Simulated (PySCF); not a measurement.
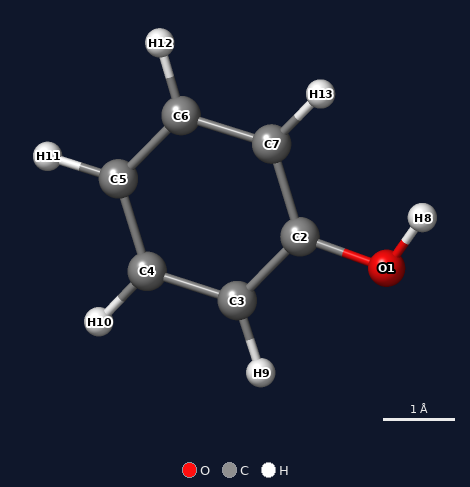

Figure 1. The structure as given in the input (ball-and-stick view, seen at a tilt; atoms are numbered from 1 in the order of the input). Bond lengths as drawn: C–C 1.39 to 1.40 Å, C–H 1.09 Å, C–O 1.35 Å and H–O 0.96 Å.

**Two runs on C6H6O**

System: C6H6O.
Method of run 1: TDDFT PBE0/def2-SVP, vertical, gas phase, core orbitals frozen in the response (PySCF 2.14.0).

The geometry comes from this level: PBE0-D3(BJ)/def2-SVP. Text and figures count atoms from 1; the logs count them from 0 in places.

## Input, run 1
```
{"job": {"kind": "uv", "xc": "PBE0", "basis": "def2-SVP"}, "charge": 0, "multiplicity": 1}
O      2.370828    -0.287605     0.044284
C      1.023955    -0.199347     0.031326
C      0.292427    -1.391490    -0.009088
C     -1.097509    -1.350201    -0.023360
C     -1.776414    -0.130383     0.001998
C     -1.043981     1.054016     0.041905
C      0.349405     1.025563     0.056467
H      2.746006     0.598727     0.071449
H      0.836143    -2.337846    -0.028476
H     -1.659384    -2.287012    -0.054623
H     -2.867780    -0.104769    -0.009159
H     -1.558887     2.017613     0.061868
H      0.920090     1.959235     0.087348
```

The first line tells a small driver script what to run in PySCF; the rest is the geometry in Å.

Hardware: 1 CPU thread, shared host.

## Output (run 1)
```
coarse grid: 11328 points
cycle   1  E = -306.7732078518  dE =  1.156e+00  |g| = 5.772e-01  |ddm| = 4.486e+00
cycle   2  E = -306.7419073174  dE =  3.130e-02  |g| = 7.226e-01  |ddm| = 1.346e+00
cycle   3  E = -306.8420793944  dE = -1.002e-01  |g| = 9.106e-02  |ddm| = 7.203e-01
cycle   4  E = -306.8438185784  dE = -1.739e-03  |g| = 3.016e-02  |ddm| = 1.140e-01
cycle   5  E = -306.8440340716  dE = -2.155e-04  |g| = 8.832e-03  |ddm| = 4.272e-02
cycle   6  E = -306.8440525623  dE = -1.849e-05  |g| = 3.603e-03  |ddm| = 1.394e-02
cycle   7  E = -306.8440560664  dE = -3.504e-06  |g| = 7.132e-04  |ddm| = 4.366e-03
final grid: 110688 points
cycle   8  E = -306.8942633971  dE = -2.365e-05  |g| = 8.517e-03  |ddm| = 3.404e-02
cycle   9  E = -306.8942473733  dE =  1.602e-05  |g| = 1.230e-02  |ddm| = 2.031e-02
cycle  10  E = -306.8942805137  dE = -3.314e-05  |g| = 1.178e-03  |ddm| = 1.235e-02
cycle  11  E = -306.8942808370  dE = -3.234e-07  |g| = 2.218e-04  |ddm| = 1.475e-03
cycle  12  E = -306.8942808460  dE = -8.993e-09  |g| = 1.204e-04  |ddm| = 3.828e-04
cycle  13  E = -306.8942808501  dE = -4.060e-09  |g| = 2.028e-05  |ddm| = 1.501e-04
cycle  14  E = -306.8942808502  dE = -1.032e-10  |g| = 4.606e-06  |ddm| = 2.761e-05
converged SCF energy = -306.8942808502

Static polarisability (au): isotropic 62.408, principal 29.841 74.807 82.576

Singlet excitations
state   eV       nm        f      main configurations
  1   5.2421    236.5   0.03778   H->L 0.80, H-1->L+1 0.19
  2   6.1339    202.1   0.03670   H->L+1 0.68, H-1->L 0.31
  3   6.7346    184.1   0.00003   H->L+2 0.97
  4   7.1779    172.7   0.49040   H-1->L+1 0.42, H-1->L 0.29, H->L+1 0.13
  5   7.1858    172.5   0.51621   H-1->L 0.38, H-1->L+1 0.33, H->L+1 0.17
  6   7.2535    170.9   0.00029   H->L+3 0.98
  7   7.7557    159.9   0.00439   H-2->L 0.84, H-1->L+2 0.14
  8   7.7998    159.0   0.00000   H-1->L+2 0.77, H-2->L 0.15
  9   8.1227    152.6   0.00044   H-1->L+3 0.89
 10   8.1503    152.1   0.00035   H-2->L+1 0.93

Triplet excitations (Tamm-Dancoff, eV): 4.0525 4.2610 4.7206 5.5868
```

The input of run 2 differs as follows (lines with − go, lines with + come):
```diff
-"basis": "def2-SVP"
+"basis": "aug-cc-pVDZ"
```

How does run 2 compare with run 1?

The total energy of run 2 is 163.5 kcal/mol lower, which measures the change of settings and not a stability. The HOMO goes from −6.43 to −6.52 eV. The LUMO goes from −0.12 to −0.35 eV. The dipole moment goes from 1.36 to 1.28 D. The lowest excitation goes from 5.24 to 5.10 eV. The strongest computed line goes from 7.19 to 6.82 eV (the strongest in each run, whichever transition that is). Diffuse functions give room to the loosely bound empty orbitals, which lowers the LUMO. The number of SCF iterations is the same. The basis functions go from 128 to 215.

## Output (run 2)
```
coarse grid: 11328 points
cycle   1  E = -307.0762791607  dE =  1.244e+00  |g| = 5.729e-01  |ddm| = 2.752e+01
cycle   2  E = -307.0345921226  dE =  4.169e-02  |g| = 7.511e-01  |ddm| = 5.023e+00
cycle   3  E = -307.1460487528  dE = -1.115e-01  |g| = 8.867e-02  |ddm| = 2.141e+00
cycle   4  E = -307.1475698195  dE = -1.521e-03  |g| = 3.405e-02  |ddm| = 3.851e-01
cycle   5  E = -307.1478537766  dE = -2.840e-04  |g| = 7.259e-03  |ddm| = 1.693e-01
cycle   6  E = -307.1478636456  dE = -9.869e-06  |g| = 4.137e-03  |ddm| = 3.951e-02
cycle   7  E = -307.1478685159  dE = -4.870e-06  |g| = 4.676e-04  |ddm| = 1.403e-02
final grid: 110688 points
cycle   8  E = -307.1548537499  dE = -3.814e-05  |g| = 8.219e-03  |ddm| = 6.822e-01
cycle   9  E = -307.1548391204  dE =  1.463e-05  |g| = 1.174e-02  |ddm| = 1.128e-01
cycle  10  E = -307.1548704235  dE = -3.130e-05  |g| = 1.316e-03  |ddm| = 4.180e-02
cycle  11  E = -307.1548707818  dE = -3.583e-07  |g| = 2.964e-04  |ddm| = 6.120e-03
cycle  12  E = -307.1548708000  dE = -1.817e-08  |g| = 1.152e-04  |ddm| = 1.703e-03
cycle  13  E = -307.1548708033  dE = -3.344e-09  |g| = 4.537e-05  |ddm| = 5.189e-04
cycle  14  E = -307.1548708039  dE = -5.576e-10  |g| = 4.942e-06  |ddm| = 1.995e-04
converged SCF energy = -307.1548708039

Static polarisability (au): isotropic 74.724, principal 46.534 84.213 93.425

Singlet excitations
state   eV       nm        f      main configurations
  1   5.0961    243.3   0.03529   H->L 0.82, H-1->L+2 0.17
  2   5.3470    231.9   0.00008   H->L+1 0.97
  3   5.8050    213.6   0.00343   H->L+3 0.97
  4   5.8835    210.7   0.03586   H->L+2 0.71, H-1->L 0.28
  5   6.1509    201.6   0.00008   H->L+4 0.95
  6   6.2604    198.0   0.00206   H-1->L+1 0.93
  7   6.5454    189.4   0.01185   H->L+5 0.96
  8   6.6418    186.7   0.00194   H-1->L+3 0.95
  9   6.7664    183.2   0.00003   H->L+6 0.94
 10   6.8152    181.9   0.39706   H-1->L+2 0.73, H->L 0.14

Triplet excitations (Tamm-Dancoff, eV): 4.0151 4.1803 4.6367 5.2762
```

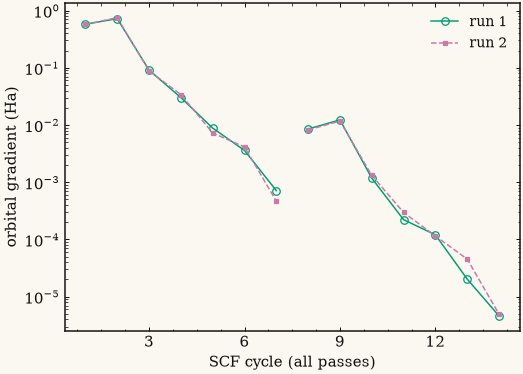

Figure 2. Convergence of the two runs: orbital gradient against the SCF cycle. A break in a curve parts two SCF passes (coarse and final grid). Run 1 takes 14 cycles in all, and run 2 takes 14.

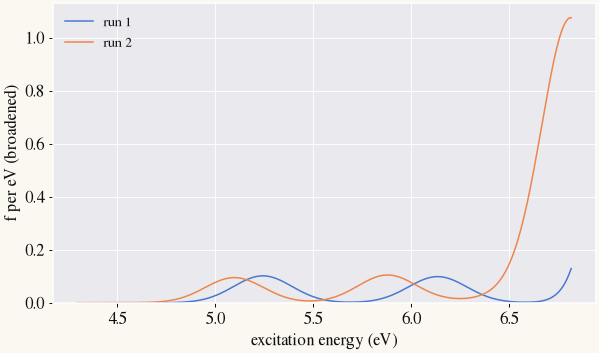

Figure 3. Absorption of the two runs from their computed states, each broadened by a Gaussian of 0.35 eV full width; the range ends where the shorter list of states ends.

## The two runs side by side

| quantity | run 1 | run 2 |
| --- | --- | --- |
| outcome | converged | converged |
| total energy (hartree) | −306.894281 | −307.154871 |
| HOMO (eV) | −6.43 | −6.52 |
| LUMO (eV) | −0.12 | −0.35 |
| dipole moment (D) | 1.36 | 1.28 |
| lowest excitation (eV) | 5.24 | 5.10 |
| SCF iterations | 14 | 14 |
| strongest computed line (eV) | 7.19 | 6.82 |
| basis functions | 128 | 215 |
| wall time (shared host) | 14 s | 30 s |
